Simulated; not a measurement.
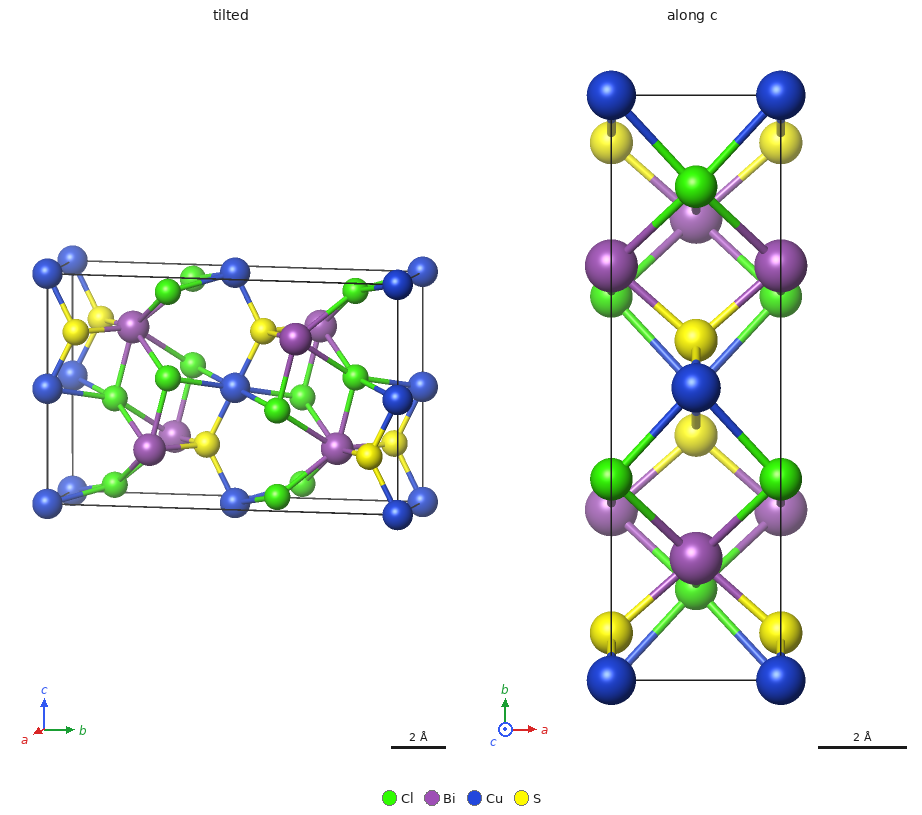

The figure gives a ball-and-stick picture of the atoms, viewed slightly off an axis and along the c axis. The wireframe shows the conventional unit cell. Cell: a = 3.87 Å, b = 13.36 Å, c = 8.60 Å, α = 90.00°, β = 90.00°, γ = 90.00°.

The geometry is that of a generated cell, made by putting these elements into a known structure type (the compound may or may not exist in this form), without relaxation. The program was used for an electronic-structure calculation on it.

Question: What is this?

Answer: The stoichiometry is CuBiSCl2. Space group Cmcm (No. 63), lattice base-centred orthorhombic. Content of the cell: 4 Cu, 4 Bi, 4 S, 8 Cl (Z = 4). Cl bonds to three Bi and two Cu (about 2.8 to 3.1 Å to Bi, 2.9 Å to Cu). Bi is linked to six Cl and two S (about 2.8 to 3.1 Å to Cl, 2.6 Å to S). The coordination shell of Cu holds four Cl and two S in a distorted octahedral arrangement (about 2.9 Å to Cl, 2.4 Å to S). The coordination shell of S holds two Bi and two Cu in a distorted tetrahedral arrangement (about 2.6 Å to Bi, 2.4 Å to Cu). The bonds build a three-dimensional framework.

The calculation used DFT, PAW plane waves, PBE, with a cutoff energy of 420 eV, k-points about 0.24 Å⁻¹ apart, cold smearing of 0.13 eV, no spin polarisation.

Question: Classify it as metallic or gapped, with the value.

Answer: A semiconductor at this level, with a gap of 0.94 eV on the k-mesh.

Question: State the Bader charges by element.

Answer: Cu +0.57 e; Bi +1.48 e; S -0.79 e; Cl -0.63 e.

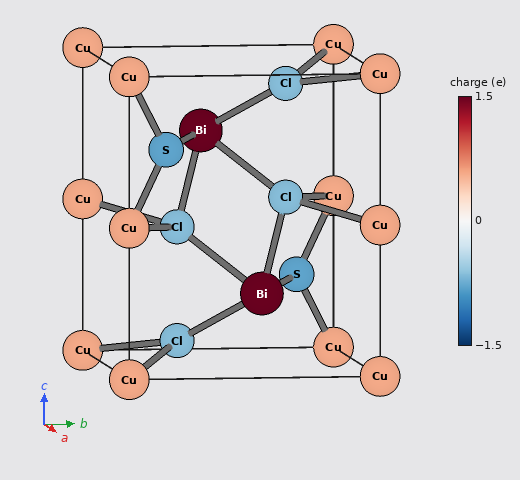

The atoms coloured by those charges. The run's cell of 10 atoms is drawn, so axes and origin can differ from the first picture.

Question: Are forces and stress small enough to call this relaxed?

Answer: No. The largest force is 2.08 eV/Å, on S. The pressure is 2.7 GPa. The stress isn't hydrostatic: its largest component is 6.0 GPa in size.

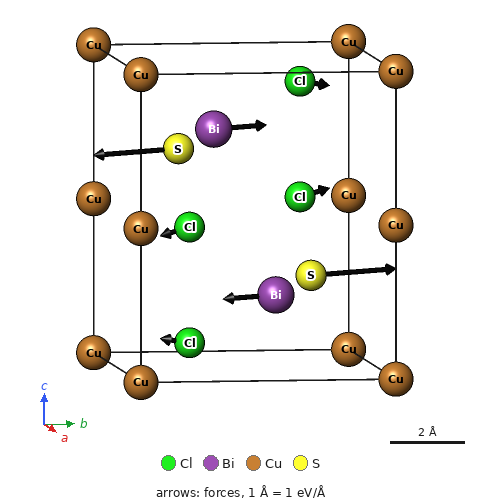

The forces as arrows. The run's cell of 10 atoms is drawn, so axes and origin can differ from the first picture.

Timing: the run behind this (10 atoms in its input) needed 2.4 min of wall time on one thread (processor not recorded). The program was a development build.
